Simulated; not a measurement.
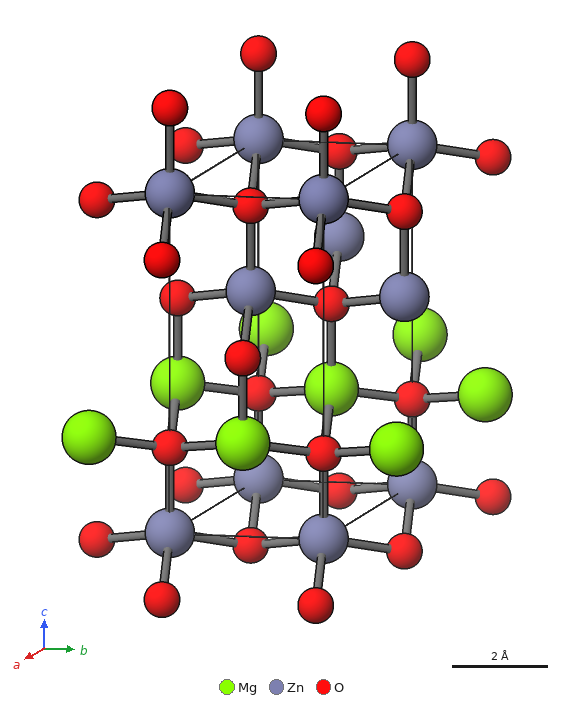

An orthographic ball-and-stick view of the structure, from a general direction. Atoms at the boundary of the conventional unit cell (the box) are drawn once for each face, edge or corner they touch. Outside the box, the atoms bonded to those within are drawn.

MgZn2O3, space group P3m1 (No. 156), a = 3.27 Å, b = 3.27 Å, c = 7.96 Å, α = 90.00°, β = 90.00°, γ = 120.00°.

Method used: DFT PBEsol, scalar-relativistic, plane waves, PAW. It ran with 420 eV cutoff, k-grid 12×12×4, Gaussian smearing of 0.02 eV, no spin polarisation.

Does it come out as a metal, or with a gap?

A semiconductor at this level, with a gap of 1.13 eV, direct.

Under what pressure is the structure?

The computed pressure is -4.9 GPa (stretched: it would shrink).

The structure comes from a structure type filled with these elements by a generator (whether the compound takes this form wasn't checked). Earlier steps of the study may have refined or changed the cell and positions. A calculation with the program used it as input.

At this level of theory the cell isn't at rest (stretched, at -5 GPa), so its distances can differ from those at equilibrium, the more so the softer the solid.

Time and hardware: the PBEsol single point behind this (6 atoms in its input) took 3.2 min (wall time) on one thread of AMD EPYC (Zen 3), with a peak memory of 0.62 GiB. Command: `dft run input.yaml --threads 1 --pin off --max-ram 2560MiB --backend cpu --events-out ev --progress --plain --runs-dir out`. The host was shared, and the program was a development build.
